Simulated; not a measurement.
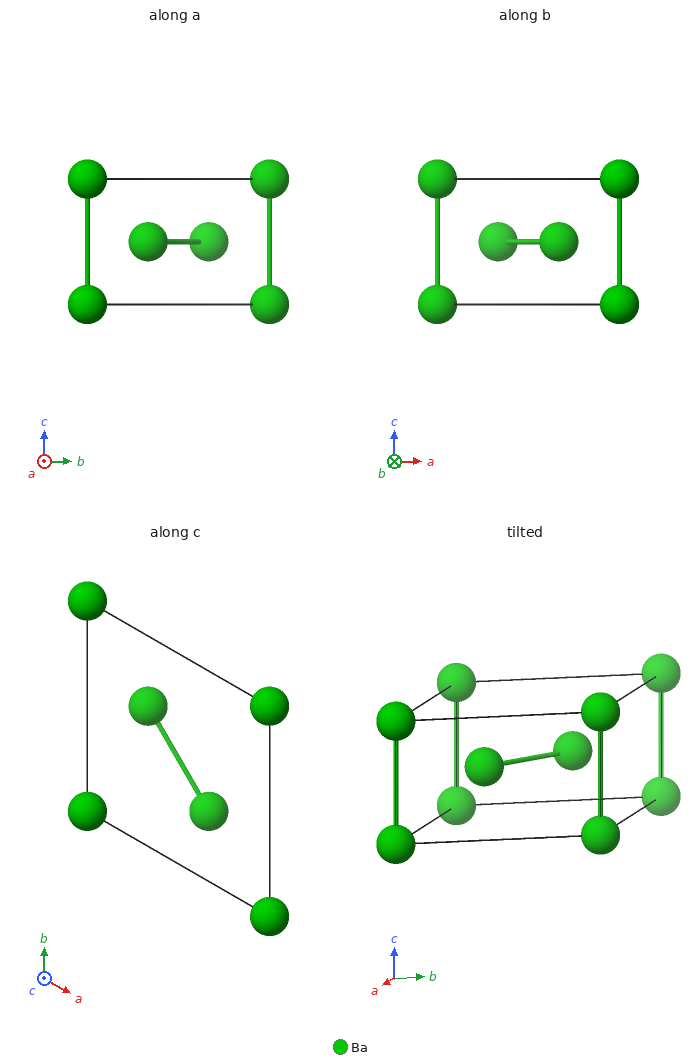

An orthographic ball-and-stick view of the structure, along the a axis, along the b axis, along the c axis and slightly off an axis. One conventional unit cell is framed, with atoms on its boundary repeated.

Lattice parameters: a = 7.1058 Å, b = 7.1058 Å, c = 4.2389 Å, α = 90.000°, β = 90.000°, γ = 120.000°.

> Record the structure as a CIF with its space group and independent sites.

```cif
data_structure
_symmetry_space_group_name_H-M 'P 6/m m m'
_symmetry_Int_Tables_number 191
_cell_length_a 7.1058
_cell_length_b 7.1058
_cell_length_c 4.2389
_cell_angle_alpha 90.000
_cell_angle_beta 90.000
_cell_angle_gamma 120.000
_cell_volume 185.35
loop_
_atom_site_label
_atom_site_type_symbol
_atom_site_symmetry_multiplicity
_atom_site_Wyckoff_symbol
_atom_site_fract_x
_atom_site_fract_y
_atom_site_fract_z
_atom_site_occupancy
Ba1 Ba 1 a 0.0000 0.0000 0.0000 1
Ba2 Ba 2 d 0.3333 0.6667 0.5000 1
```

It goes back to a structure type filled with this element by a generator (whether the element takes this form wasn't checked). Earlier steps of the study may have refined or changed the cell and positions. It went into a calculation with the program.

Cost: the BLYP equation of state behind this (3 atoms in its input) took 4.7 s of wall time on 2 threads of Arm Neoverse V1. The command was `dft run input.yaml --threads 2 --pin off --max-ram 5120MiB --backend cpu --events-out ev --progress --plain --runs-dir out`. The host was shared, and the program was a development build.
